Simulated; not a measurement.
**Geometry relaxation of CoSi2 (part 3 of 3)**

CoSi2 (P6/mmm, 6 atoms in the cell); DFT PBE, scalar-relativistic, plane waves, PAW, spin-polarised; cutoff 420 eV, 12×12×4 k-mesh, Gaussian smearing of 0.1 eV, collinear spins. The structure was made by a generator, so it may or may not be a known phase.

```
basis re-selected at this cell: Δ(F+E_penalty+E_count) = -7.358e-4 eV, ΔP = +0.011 GPa vs the last step (what re-selecting the basis moved, of the pressure what is left beyond the Pulay correction that the steps carried, after the strain that the cell walked since its last selection, with what the two solves' SCF thresholds leave and, on support functions, any second-order correction that the steps lacked; it is no measure of the basis error at this ecutwfc). This SCF's stress stands 2.26e-2 GPa from its target on what of the cell is left free (relax.cell.stress_tol is 5.00e-2 GPa) and its largest allowed force component is 3.94e-3 eV/Å (relax.f_tol is 1.00e-2 eV/Å): within both
SCF converged after 17 iterations
Magnetization: 2.6657 μB (26.3328 up, 23.6672 down)
Absolute magnetization: 3.0970 μB (∫|ρ↑−ρ↓|, with the PAW one-centre terms)
Spin contamination: 0.1827 ħ² per cell (⟨S²⟩ above its minimum at these occupations)
Per-site moments (μB) at R_I (Å): [(1.3926143704337184, 0.9525048438509489), (1.3926143704337186, 0.9525048438509489), (0.00076694225417259, 0.9698204932327625), (0.0007669422541725748, 0.9698204932327628), (-0.018491211039371708, 0.9698204932327625), (-0.02866777789798472, 0.9525048438509489)]
Free energy (F): -12789.377381 eV
Harris-Foulkes:  -12789.377381 eV  (|F-HF|=9.09e-12)
Internal energy: -12789.348512 eV  (E = F + TS)
E sigma→0 (E₀):  -12789.362946 eV
Entropy (-TS):   -0.028868 eV (-4.811 meV/atom)
Fermi energy:    6.068042 eV
--- Per-component energies (eV) ---
  E_band       = -896.199395
  E_kinetic    = 1060.631416
  E_local      = -15334.968865  (includes V_loc(G=0)·N_el)
  E_nonlocal   = 1021.032649
  E_hartree    = 6971.106629
  E_xc         = -532.903420
  E_vxc        = -589.055913  (∫ρ·V_xc dr)
  E_paw        = -5085.166577  (= ΣΔE_a)
  E_vpaw       = -996.051638  (= ΣTr[D̂ρ^β])
  E_aug_tail   = 0.000173  (compensation charges beyond the density's cutoff)
  E_ewald      = -889.080517
  E_smearing   = -0.028868  (= −TS)
  E_closure    = -0.000000  (closes the sum)
  Σ components = -12789.377381   (vs F -12789.377381, Δ=0.00e0)
--- Forces (eV/Å), atoms counted from 1 ---
  atom   1  Co     0.00000000     0.00000000    -0.00000000
  atom   2  Co    -0.00000000    -0.00000000     0.00000000
  atom   3  Si     0.00000000     0.00000000     0.00393844
  atom   4  Si     0.00000000    -0.00000000    -0.00393844
  atom   5  Si    -0.00000000     0.00000000     0.00000000
  atom   6  Si     0.00000000     0.00000000     0.00000000
  max |Σ_I F_I| component: 2.89e-19 eV/Å
--- Stress (GPa, compression-positive) ---
        0.020603       0.000000       0.000000
        0.000000       0.020603       0.000000
        0.000000       0.000000       0.022635
  P = ⅓ Tr σ = 0.0213 GPa (0.213 kbar)
--- Band table (eV; the first three rows and the last of 114) ---
  k-point 0 ↑: bands = ["-89.7349", "-89.6635", "-53.2081", "-53.2081", "-52.9655", "-52.9655", "-52.8453", "-52.7891", "-5.1583", "-2.9702", "-2.5723", "1.3771", "1.4816", "1.4816", "1.6351", "3.2766", "3.2766", "3.3769", "3.3769", "4.3029", "4.3029", "4.5474", "4.9590", "6.9252", "6.9252", "7.8423", "7.9769", "7.9769", "8.9769", "9.1020", "9.1020", "9.6496", "10.1897"]
  k-point 1 ↑: bands = ["-89.7349", "-89.6635", "-53.2081", "-53.2081", "-52.9655", "-52.9655", "-52.8453", "-52.7891", "-5.1353", "-3.3490", "-1.9458", "0.2595", "1.4818", "1.4818", "2.6048", "3.2766", "3.2766", "3.3769", "3.3769", "4.3015", "4.3015", "4.7956", "4.9590", "6.9418", "6.9418", "7.2253", "7.8799", "7.8799", "8.5398", "9.3689", "9.3689", "9.8196", "10.1942"]
  k-point 2 ↑: bands = ["-89.7349", "-89.6635", "-53.2081", "-53.2081", "-52.9655", "-52.9655", "-52.8453", "-52.7891", "-5.1105", "-3.5437", "-1.1514", "-0.7013", "1.4819", "1.4819", "3.0318", "3.2766", "3.2766", "3.3769", "3.3769", "4.3001", "4.3001", "4.9590", "5.4603", "6.1748", "6.9599", "6.9599", "7.7983", "7.7983", "8.4517", "9.7553", "9.7553", "9.7989", "10.1987"]
  k-point 56 ↓: bands = ["-88.0399", "-88.0399", "-51.6428", "-51.4814", "-51.4814", "-51.3191", "-51.1706", "-51.1706", "-3.5961", "-2.5967", "-0.0274", "0.0712", "1.1663", "1.1663", "3.5235", "3.5235", "3.6862", "4.1497", "4.1497", "4.6526", "4.9134", "4.9134", "4.9982", "4.9982", "6.3845", "6.6197", "6.8396", "6.9137", "6.9137", "7.2453", "7.3390", "7.3390", "12.6562"]
--- Relaxed structure (5 steps of the walk, 5 accepted, 1 SCFs on fresh bases) ---
  F+E_penalty+E_count = -12789.37738050 eV   max|allowed force component| = 3.938e-3 eV/Å   (the final SCF, on the basis selected at the relaxed cell)
  cell:  # Å, volume = 130.6568 Å³
    - [3.99948311274013, -1.6309278510070695e-33, -1.0511839664694003e-34]
    - [-1.999741556370065, 3.4636539776398148, -4.82617443157129e-34]
    - [-2.4257803661187537e-34, -1.426064821294055e-33, 9.431778224418828]
  atoms:
    - { symbol: Co, position: [0.33333333333333326, 0.6666666666666666, 3.519047062363336e-20] }
    - { symbol: Co, position: [0.6666666666666667, 0.33333333333333326, 3.519047062363336e-20] }
    - { symbol: Si, position: [-3.462871863860334e-35, -2.718333732812333e-35, 0.7492721868191983] }
    - { symbol: Si, position: [-4.7413630828498627e-35, -8.675533189826571e-36, 0.25072781318080173] }
    - { symbol: Si, position: [1.4944904914091258e-35, 3.990745267320239e-35, 0.5] }
    - { symbol: Si, position: [2.097476244867496e-35, -1.2145746465757246e-35, 3.519047062363336e-20] }
--- Löwdin populations: 6 sites ---
  site symbol       q [e]    m [muB]
     0     Co     16.5155     1.4073
     1     Co     16.5155     1.4073
     2     Si      4.0002     0.0040
     3     Si      4.0002     0.0040
     4     Si      3.9981    -0.0585
     5     Si      4.4430    -0.0287
  spilling = 0.010551 (of n_electrons = 50.000000)
```

File populations.tsv:
```
# site	symbol	l	j	q_up	q_dn
# orbitals = lowdin
# n_electrons = 50.000000
# spilling = 0.010551
0	Co	0_3S	-	0.988882	0.989243
0	Co	0_4S	-	0.309663	0.303815
0	Co	1_3P	-	2.997309	2.997159
0	Co	2_3D	-	4.665545	3.263846
1	Co	0_3S	-	0.988882	0.989243
1	Co	0_4S	-	0.309663	0.303815
1	Co	1_3P	-	2.997309	2.997159
1	Co	2_3D	-	4.665545	3.263846
2	Si	0_3S	-	0.778267	0.787008
2	Si	1_3P	-	1.223820	1.211120
3	Si	0_3S	-	0.778267	0.787008
3	Si	1_3P	-	1.223820	1.211120
4	Si	0_3S	-	0.748959	0.763621
4	Si	1_3P	-	1.220863	1.264661
5	Si	0_3S	-	0.641934	0.644456
5	Si	1_3P	-	1.565205	1.591415
```

Trajectory as extended XYZ (Å, eV, eV/Å), 6 frames, from step=1 to step=6:
```
6
Lattice="4.0053 0.0000 0.0000 -2.0026 3.4687 0.0000 0.0000 0.0000 9.2429" Properties=species:S:1:pos:R:3:forces:R:3 step=1 energy=-12789.34818 pressure_GPa=1.33
Co    0.0000    2.3125    0.0000    0.0000   0.0000   0.0000
Co    2.0026    1.1562    0.0000    0.0000   0.0000   0.0000
Si    0.0000    0.0000    6.9096    0.0000   0.0000   0.0810
Si    0.0000    0.0000    2.3332    0.0000   0.0000  -0.0810
Si    0.0000    0.0000    4.6214    0.0000   0.0000   0.0000
Si    0.0000    0.0000    0.0000    0.0000   0.0000   0.0000
6
Lattice="4.0075 0.0000 0.0000 -2.0038 3.4706 0.0000 0.0000 0.0000 9.3296" Properties=species:S:1:pos:R:3:forces:R:3 step=2 energy=-12789.36792 pressure_GPa=0.52
Co    0.0000    2.3138    0.0000    0.0000   0.0000   0.0000
Co    2.0038    1.1569    0.0000    0.0000   0.0000   0.0000
Si    0.0000    0.0000    6.9763    0.0000   0.0000   0.0862
Si    0.0000    0.0000    2.3533    0.0000   0.0000  -0.0862
Si    0.0000    0.0000    4.6648    0.0000   0.0000   0.0000
Si    0.0000    0.0000    0.0000    0.0000   0.0000   0.0000
6
Lattice="4.0060 0.0000 0.0000 -2.0030 3.4693 0.0000 0.0000 0.0000 9.4184" Properties=species:S:1:pos:R:3:forces:R:3 step=3 energy=-12789.37604 pressure_GPa=-0.11
Co    0.0000    2.3128    0.0000    0.0000   0.0000   0.0000
Co    2.0030    1.1564    0.0000    0.0000   0.0000   0.0000
Si    0.0000    0.0000    7.0523    0.0000   0.0000   0.0311
Si    0.0000    0.0000    2.3661    0.0000   0.0000  -0.0311
Si    0.0000    0.0000    4.7092    0.0000   0.0000   0.0000
Si    0.0000    0.0000    0.0000    0.0000   0.0000   0.0000
6
Lattice="4.0032 0.0000 0.0000 -2.0016 3.4668 0.0000 0.0000 0.0000 9.4303" Properties=species:S:1:pos:R:3:forces:R:3 step=4 energy=-12789.37648 pressure_GPa=-0.10
Co    0.0000    2.3112    0.0000    0.0000   0.0000   0.0000
Co    2.0016    1.1556    0.0000    0.0000   0.0000   0.0000
Si    0.0000    0.0000    7.0648    0.0000   0.0000   0.0092
Si    0.0000    0.0000    2.3655    0.0000   0.0000  -0.0092
Si    0.0000    0.0000    4.7152    0.0000   0.0000   0.0000
Si    0.0000    0.0000    0.0000    0.0000   0.0000   0.0000
6
Lattice="3.9995 0.0000 0.0000 -1.9997 3.4637 0.0000 0.0000 0.0000 9.4318" Properties=species:S:1:pos:R:3:forces:R:3 step=5 energy=-12789.37665 pressure_GPa=0.01
Co    0.0000    2.3091    0.0000    0.0000   0.0000   0.0000
Co    1.9997    1.1546    0.0000    0.0000   0.0000   0.0000
Si    0.0000    0.0000    7.0670    0.0000   0.0000   0.0040
Si    0.0000    0.0000    2.3648    0.0000   0.0000  -0.0040
Si    0.0000    0.0000    4.7159    0.0000   0.0000   0.0000
Si    0.0000    0.0000    0.0000    0.0000   0.0000   0.0000
6
Lattice="3.9995 0.0000 0.0000 -1.9997 3.4637 0.0000 0.0000 0.0000 9.4318" Properties=species:S:1:pos:R:3:forces:R:3 step=6 energy=-12789.37738 pressure_GPa=0.02
Co    0.0000    2.3091    0.0000    0.0000   0.0000   0.0000
Co    1.9997    1.1546    0.0000    0.0000   0.0000   0.0000
Si    0.0000    0.0000    7.0670    0.0000   0.0000   0.0039
Si    0.0000    0.0000    2.3648    0.0000   0.0000  -0.0039
Si    0.0000    0.0000    4.7159    0.0000   0.0000   0.0000
Si    0.0000    0.0000    0.0000    0.0000   0.0000   0.0000
```

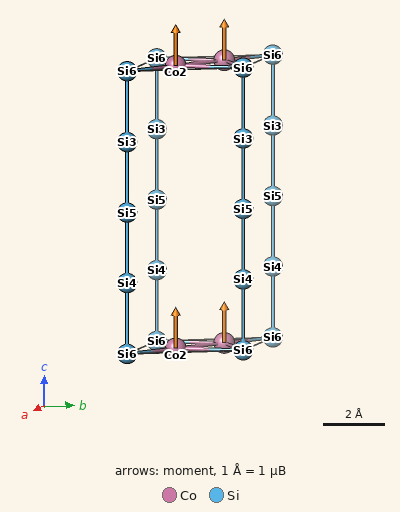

**Figure 1.** Magnetic moments of the sites as orange arrows (ball-and-stick view of the cell of the calculation, seen slightly off an axis; atoms are numbered from 1 in the order of the input); small moments hardly show. The run is collinear, so the axis drawn is arbitrary. Site moments: Co1, Co2 (1.39 μB). They are counted near the atoms and needn't add up to the moment of the cell.

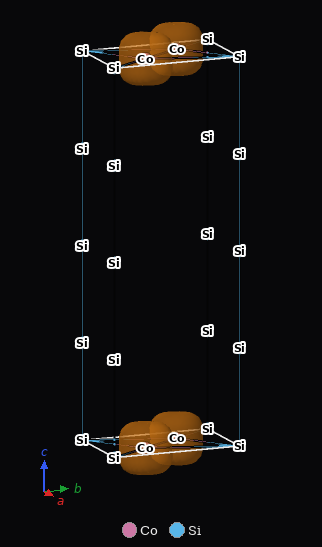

**Figure 2.** Isosurface of the spin density (up minus down) at +0.2 e/Å³ (orange), seen slightly off an axis. Sticks mark near contacts. The outline is the cell set on symmetry axes. The cell of the calculation (6 atoms) carries 2.7 μB net. The fields are those of the smooth PAW valence density.

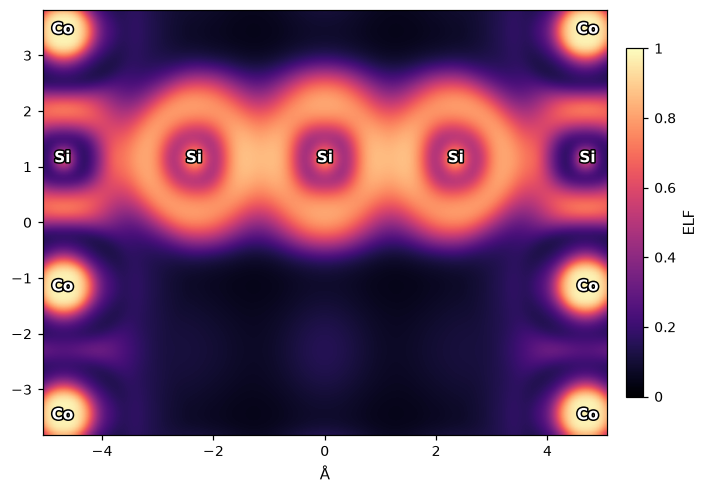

**Figure 3.** ELF on the (110) plane of the conventional cell. Atoms in the plane: Co and Si. Co–Si (2.31 Å): the ELF is about 0.45 at the midpoint. Co–Co (2.31 Å): the ELF is about 0.25 at the midpoint (no shared electron pair). The strong features right at Co lie inside the PAW spheres (semicore, d or f shells) and say nothing about bonding.

The run was set up as follows.

Input:
```yaml
crystal:
  lattice:
    - [4.005287584, 0.0, 0.0]
    - [-2.002643792, 3.4686807972, 0.0]
    - [0.0, 0.0, 9.2428616606]
  atoms:
    - { symbol: Co, position: [0.3333333333, 0.6666666667, 0.0], spin: 1.45 }
    - { symbol: Co, position: [0.6666666667, 0.3333333333, 0.0], spin: 1.45 }
    - { symbol: Si, position: [0.0, 0.0, 0.747565065] }
    - { symbol: Si, position: [0.0, 0.0, 0.252434935] }
    - { symbol: Si, position: [0.0, 0.0, 0.5] }
    - { symbol: Si, position: [0.0, 0.0, 0.0] }
basis:
  ecutwfc: 420
kpoints:
  mp_grid: { grid: [12, 12, 4] }
hamiltonian:
  xc: pbe
scf:
  occupations: { method: gaussian, width: 0.1 }
output:
  forces: true
  stress: true
  eigenvalues: true
  populations: true
  write_density: true
  write_potential: true
  elf: true
  volumetric_format: npy
magnetization:
  spin_polarized: true
relax:
  adjacent_minimum: "off"
  f_tol: 0.01
  max_steps: 80
  cell: { stress_tol: 0.05 }
```

Command:
```bash
dft run input.yaml --threads 1 --pin off --max-ram 2560MiB --backend cpu --events-out ev --progress --plain --runs-dir out
```

Summary:

| quantity | value |
| --- | --- |
| outcome | converged |
| space group (tolerance 0.01 Å) | P6/mmm (191) |
| electrons treated | 50 |
| free energy | −12789.3774 eV |
| Fermi energy | 6.068 eV |
| gap on the k-point mesh | none (metallic) |
| net moment of the cell | 2.67 μB |
| integrated absolute moment | 3.10 μB |
| pressure | 0.02 GPa |
| final volume | 130.66 Å³ |
| largest force (length of the vector) at the end | 0.004 eV/Å |
| final cell | a = 3.999 Å, b = 3.999 Å, c = 9.432 Å, α = 90.00°, β = 90.00°, γ = 120.00° |
| hardware | 1 thread of AMD EPYC (Zen 5), 192 GiB of memory available, shared host |
| wall time | 92 s |
| peak memory | 0.69 GiB |
